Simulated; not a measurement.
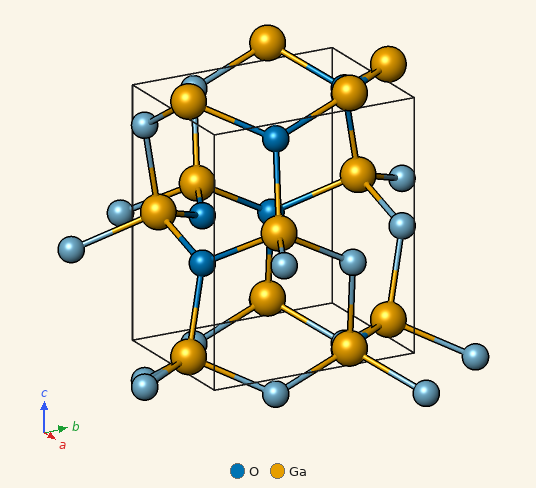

Ball-and-stick representation of a periodic structure, projected slightly off an axis. The simulation cell is outlined; an atom on or near a face, edge or corner is repeated at each equivalent position. Periodic images bonded to atoms of the box are shown as well, in fainter colours.

```yaml
crystal:
  lattice:
    - [2.78120, 4.70447, 0.00000]
    - [2.78120, -4.70447, 0.00000]
    - [0.00000, 0.00000, -4.97879]
  atoms:
    - { symbol: O, position: [0.24750, 0.24750, 0.50000] }
    - { symbol: O, position: [0.75250, 0.75250, 0.00000] }
    - { symbol: O, position: [0.66090, 0.07870, 0.41980] }
    - { symbol: O, position: [0.33910, 0.92130, 0.91980] }
    - { symbol: O, position: [0.92130, 0.33910, 0.91980] }
    - { symbol: O, position: [0.07870, 0.66090, 0.41980] }
    - { symbol: Ga, position: [0.32520, 0.99600, 0.56650] }
    - { symbol: Ga, position: [0.67480, 0.00400, 0.06650] }
    - { symbol: Ga, position: [0.00400, 0.67480, 0.06650] }
    - { symbol: Ga, position: [0.99600, 0.32520, 0.56650] }
```

Level of theory and settings: DFT, PAW plane waves, PBE, a basis cut at 420 eV, a 6×6×5 mesh of k-points, Fermi-Dirac smearing of 0.023 eV, no spin polarisation. The pressure of the cell is 27 GPa.

**How are the electrons shared out in a Bader analysis?**

Ga +1.92 e; O -1.28 e.

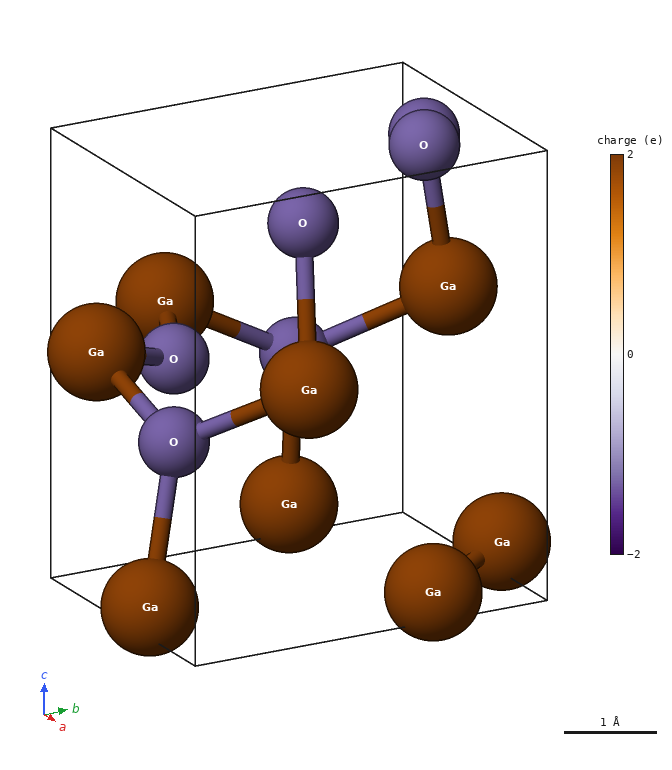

The atoms coloured by those charges.

Note that this is a generated cell, made by putting these elements into a known structure type (the compound may or may not exist in this form), and that it hasn't been relaxed. A calculation with the program used it as input.

At this level of theory the cell isn't at rest (compressed, at 27 GPa and force components up to 2.3 eV/Å), so its distances can differ from those at equilibrium, the more so the softer the solid.

The run behind this (10 atoms in its input) took 3.2 min on one thread (processor not recorded). The program was a development build.
